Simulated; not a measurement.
System: ZnBr2, space group R3m, 3 atoms in the primitive cell, relaxed with r2SCAN+rVV10; a = 3.628 Å, c = 19.642 Å (hexagonal axes). Starting point: HSE06, built-in PAW set, no spin polarisation, no spin-orbit coupling, 4×4×4 k mesh, 420 eV cutoff, fixed occupations. Many-body step: G0W0 with empty bands 280, screening cutoff 140 eV and frequency treatment contour deformation.

In HSE06 the smallest gap over these k points is 3.48 eV, with direct gaps of 3.58 eV at Γ, 4.11 eV at L and 4.50 eV at Z.

Q: What does G0W0 give?

A: Over the k points that were corrected, the smallest gap goes from 3.48 eV in HSE06 (Z to Γ) to 4.42 eV in G0W0 (Z to Γ), a change of +0.94 eV (+27 %). Counted from the valence top, the lowest empty level moves by +0.94 eV at Γ, +0.98 eV at L and +1.01 eV at Z; over the 12 points that were corrected the shifts run from +0.94 to +1.04 eV: a spread of 0.10 eV on a mean of 1.01 eV, so one scissor shift describes this level well. Only two empty levels a point were corrected, so a higher one could drop under them. Down to 1.6 eV under the top, the filled levels keep their depth under the top to within 0.06 eV.

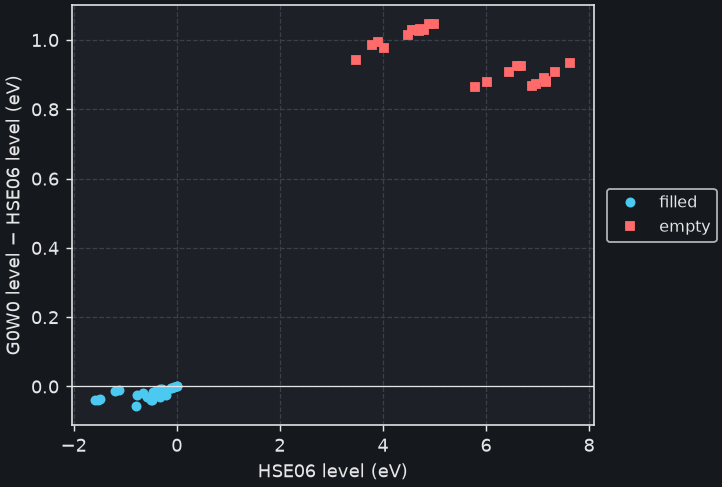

Change of each level from HSE06 to G0W0 against its HSE06 energy, both sets counted from their own valence top.

| k point | HSE06 direct gap (eV) | G0W0 direct gap (eV) |
| --- | --- | --- |
| Γ | 3.58 | 4.53 |
| L | 4.11 | 5.12 |
| Z | 4.50 | 5.51 |

The k mesh is coarse (spacing up to 0.51 Å⁻¹), so the values aren't converged, least of all with exact exchange. The filled d shell of Zn makes GW gaps converge slowly, so they lie under their value at the basis limit. Spin-orbit coupling is left out, which matters for Br. The PAW data sets were made with another functional. The cell was built by a generator and needn't be a form met in nature. Bands, cutoffs and mesh are finite, so these values aren't at the basis limit.

Cost: the run behind this (3 atoms in its input) needed 6.8 min of wall time on 2 threads of Arm Neoverse V1, with a peak memory of 1.3 GiB. Command: `dft run input.yaml --threads 2 --pin off --max-ram 3686MiB --backend cpu --events-out ev --progress --plain --runs-dir out`. The host was shared, and the program was a development build.
